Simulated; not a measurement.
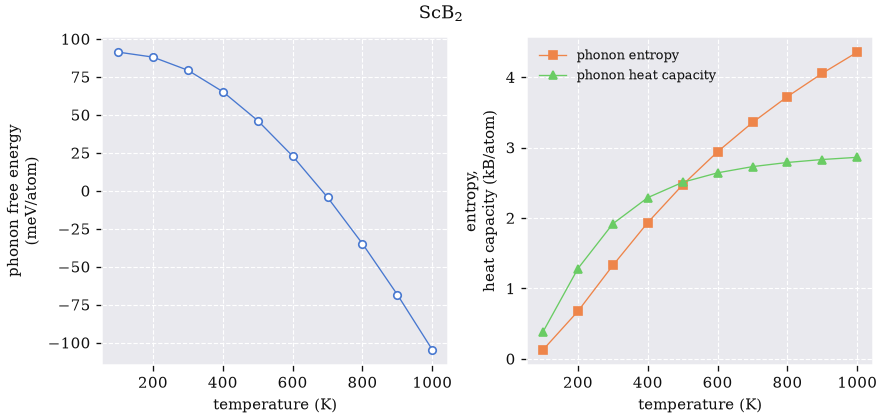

The figure shows the phonon free energy, phonon entropy and phonon heat capacity against temperature for ScB₂, space group P6/mmm (No. 191) (cell built by us, not taken from a database).

Cell as given: a = 3.127 Å, b = 3.127 Å, c = 3.481 Å, α = 90.00°, β = 90.00°, γ = 120.00°; 3 atoms.

Method: plane-wave density functional theory, PAW datasets, Gaussian smearing 0.15 eV: harmonic lattice thermodynamics at fixed volume from displacements in the supercell given; kB is Boltzmann's constant. Level: PBEsol, no spin polarisation.

```
            setting      value
            PAW set     soft_2
        wave cutoff     420 eV
k mesh of unit cell   12×12×10
          supercell  (3, 3, 2)
```

### Read off the course of the phonon free energy.

It falls from 91 meV/atom at temperature 100 K to −105 meV/atom at 1000 K.

### How does the phonon entropy vary with temperature?

It rises from 0.129 kB/atom at temperature 100 K to 4.356 kB/atom at 1000 K.

### What does the phonon heat capacity do across the range?

It rises from 0.385 kB/atom at temperature 100 K to 2.862 kB/atom at 1000 K.

### What does the calculation give for the zero point phonon energy?

91.6 meV/atom.

Note: a metal or a gap under 0.1 eV, low and unstable modes depend on mesh and smearing.

Timing: the PBEsol phonon run behind this needed 4.1 min of wall time on 4 threads of Arm Neoverse V1, with a peak memory of 4.2 GiB. Command: `dft run input.yaml --threads 4 --pin off --max-ram 8192MiB --backend cpu --events-out ev --progress --plain --runs-dir out`. The host was shared, so the time is rough. The program was a development build.
